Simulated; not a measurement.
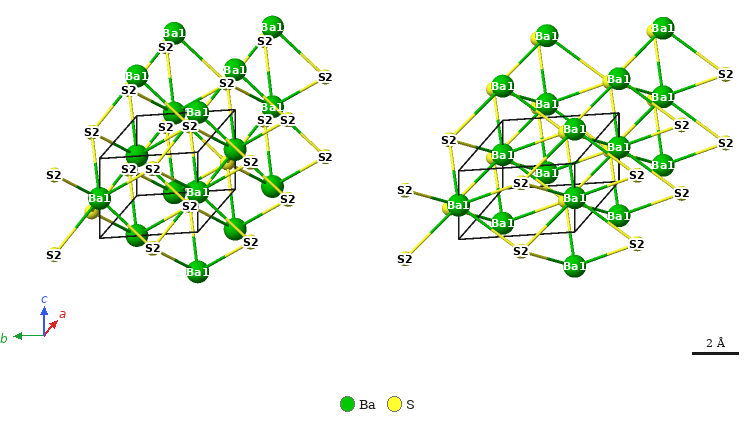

Two geometries of crystalline BaS (a generated structure, set up in P-6m2) (coarse preliminary run), drawn at one scale. One is the start of a relaxation, the other its converged end. Style: ball-and-stick. Shown: the cell of the calculation, repeated 2 × 1 × 1 with one cell outlined, from a free direction.

Level of theory: DFT PBE, scalar-relativistic, plane waves, PAW. Settings: plane-wave cutoff 420 eV; k-point mesh 6 × 6 × 6; occupations gaussian; smearing width 0.1 eV; no spin polarisation; cell and atoms relaxed; force threshold 0.04 eV/Å; at most 70 steps.

> Which of the two is the end point?

The left one is the relaxed one. Over 4 accepted moves (5 points after the start) the energy falls by 1.305 eV per cell of the calculation. All forces vanish by symmetry, so only the cell relaxes. Pressure: −3.62 GPa at the start and 0.11 GPa at the end. At 1 point the geometry stayed and the basis and grid were re-selected for the new cell (energy shift of 0.7 meV per cell of the calculation at most each time). The atoms keep their places relative to the cell (all moves are under 0.005 Å). The drawn cell changes as follows: a = b 5.167 → 4.368 Å (−15.5 %), c 3.410 → 3.966 Å (+16.3 %); the volume changes by −16.9 %. Among the contacts that change: Ba1–Ba1 3.410 → 3.966 Å, Ba1–S2 3.436 → 3.208 Å. Bond angles that change, for instance: Ba1–S2–Ba1 59.5° → 76.4°, S2–Ba1–S2 59.5° → 76.4°, Ba1–S2–Ba1 97.5° → 85.8°. The space group stays P-6m2 (No. 187). The run took 19 s on 1 thread of Arm Neoverse V2, with other jobs on the host, peak memory 0.36 GiB.
